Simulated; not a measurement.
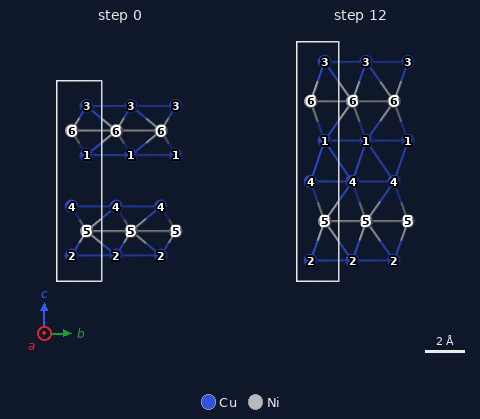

The structure of crystalline Cu2Ni (built on the 2H molybdenite_194 type) (coarse preliminary run) before (left) and after (right) a relaxation, at one scale.

A ball-and-stick model of the cell of the calculation, repeated 1 × 3 × 1 with one cell outlined, seen along the a axis.

Case: 2H molybdenite type (P6_3/mmc, No. 194).

Computed with DFT PBE, scalar-relativistic, plane waves, PAW.

The input:
```yaml
crystal:
  lattice:
    - [2.6998521964, 0.0, 0.0]
    - [-1.3499260982, 2.3381405886, 0.0]
    - [0.0, 0.0, 10.5013179172]
  atoms:
    - { symbol: Cu, position: [0.3333333333, 0.6666666667, 0.6275] }
    - { symbol: Cu, position: [0.6666666667, 0.3333333333, 0.1275] }
    - { symbol: Cu, position: [0.3333333333, 0.6666666667, 0.8725] }
    - { symbol: Cu, position: [0.6666666667, 0.3333333333, 0.3725] }
    - { symbol: Ni, position: [0.3333333333, 0.6666666667, 0.25], spin: 0.25 }
    - { symbol: Ni, position: [0.6666666667, 0.3333333333, 0.75], spin: 0.25 }
basis:
  ecutwfc: 420
kpoints:
  mp_grid: { grid: [6, 6, 2] }
hamiltonian:
  xc: pbe
scf:
  occupations: { method: gaussian, width: 0.1 }
  lower_state_search: "off"
output:
  forces: true
  stress: true
  eigenvalues: true
  populations: true
magnetization:
  spin_polarized: true
relax:
  adjacent_minimum: "off"
  f_tol: 0.04
  max_steps: 70
  cell: { stress_tol: 0.4 }
```

Command:
```bash
dft run input.yaml --threads 1 --pin off --max-ram 2560MiB --backend cpu --events-out ev --progress --plain --runs-dir out
```

What changed between the two?

Answer. The energy falls by 1698 meV per atom in 10 accepted moves (12 points after the start). Largest force component: 9.1 eV/Å at the start, 0.0015 eV/Å at the end. Pressure: 82.16 GPa at the start and −0.02 GPa at the end. The SCF was repeated twice at an unchanged geometry on a basis and grid sized afresh for the cell, which shifted the energy by 12.0 meV per atom at most. The largest moves relative to the cell, 0.53 Å, are those of Cu1, Cu2, Cu3 and Cu4. Cu1 goes along −c. Ni stays in place. Cell: a = b 2.700 → 2.521 Å (−6.6 %), c 10.501 → 12.550 Å (+19.5 %). Volume +4.2 %. Among the contacts that change: Cu1–Cu3 2.573 → 4.134 Å, Cu1–Cu4 3.098 → 2.589 Å, Cu1–Ni6 2.021 → 2.528 Å, Ni5–Ni5 2.700 → 2.521 Å. The space group stays P6_3/mmc (No. 194). The program noted that the starting moments weren't kept. The run may lie on a higher electronic state than the lowest, so the end point isn't shown to be the ground-state structure. Cost: 79 s on 1 thread of Intel(R) Xeon(R) 6975P-C (Granite Rapids), with other jobs on the host, peak memory 0.48 GiB.

Limits of the set-up: the k-point mesh may be coarse for a cell with partly filled bands.
